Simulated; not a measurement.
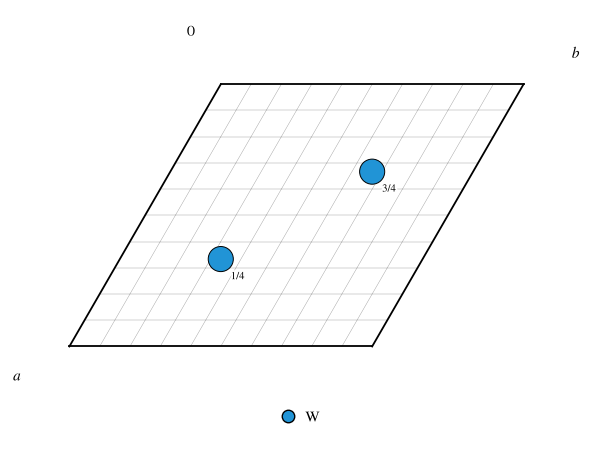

Plan of a unit cell projected along c (a down the page, b across); the numbers are heights as fractions of c, and atoms on the cell's edges are repeated. The grid marks tenths of a and b. Source: coordinates from a relaxation at fixed volume with DFT HSE06, scalar-relativistic, plane waves, PAW; the starting structure was generated, so it need not be a known form of this composition. Geometry calculated from the standardised cell; symmetry tolerance 0.002 Å.

a = 2.744 Å, b = 2.744 Å, c = 4.979 Å, α = 90.00°, β = 90.00°, γ = 120.00°.

> What does the cell contain?

2 W: W, Z = 2.

> Give the fractional coordinates of all atoms, to two places.

```tsv
atom	x	y	z
W	0.33	0.67	0.75
W	0.67	0.33	0.25
```

Cost: the HSE06 fixed-volume relaxation behind this (2 atoms in its input) took 50 s of wall time on 4 threads (processor not recorded). The program was a development build.
